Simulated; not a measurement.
System: Pt, space group Pm-3m (No. 221).

Structure:
```
CELL_PARAMETERS angstrom
2.60415 0.00000 0.00000
0.00000 2.60415 0.00000
0.00000 0.00000 2.60415
ATOMIC_POSITIONS crystal
Pt 0.00000 0.00000 0.00000
```

Method: plane-wave DFT, scalar-relativistic PAW made under PBE with cores redone for the functional, no dispersion; the given relaxed cell is scaled uniformly, energy at zero smearing counts from the unscaled cell, pressure at the given Fermi-Dirac smearing is positive in compression. Level: r2SCAN, no spin polarisation.

| setting | value |
| --- | --- |
| wave cutoff | 500 eV |
| smearing width | 0.1 eV |
| k mesh | 14×14×14 |

V(given) is 17.66 Å³/atom.

Describe the result: the energy change per atom and pressure against V/V(given). The V/V(given) takes the values 0.88, 0.92, 0.96, 1.00, 1.04, 1.08, 1.12.

A third-order Birch–Murnaghan fit gives V0 = 17.65 Å³/atom, B0 = 205 GPa and B′ = 5.3. The energy change per atom is 211 meV at V/V(given) 0.88 and 129 meV at 1.12; the lowest computed point is at V/V(given) 1.00 (0 meV), in a single well. The pressure falls from 36.86 GPa at V/V(given) 0.88 to −16.86 GPa at 1.12, and changes sign near 1.00.

```csv
V/V(given),energy change per atom (meV),pressure (GPa)
0.88,211,36.86
0.92,85,21.46
0.96,19,9.51
1.00,0,0.19
1.04,17,-7.04
1.08,62,-12.61
1.12,129,-16.86
```

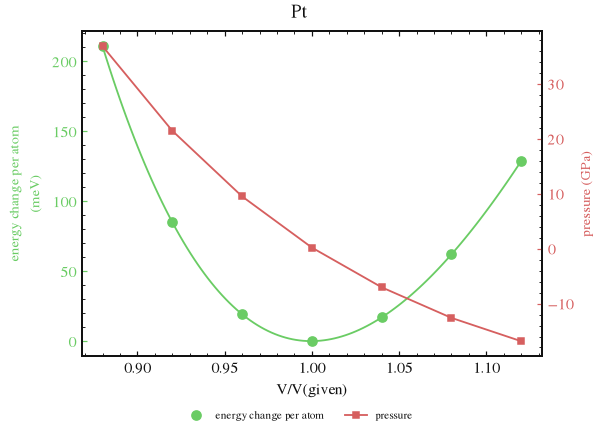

Timing: 7 timed runs behind this (r2SCAN equation of state) took 4.6 to 6.5 s of wall time each (median 5.8 s), on one thread of Intel Xeon Platinum 8259CL (Skylake/Cascade Lake). Launch command: `dft run input.yaml --threads 1 --pin off --max-ram 3584MiB --backend cpu --events-out ev --progress --plain --runs-dir out`. The hosts were shared with other jobs. The program was a development build.
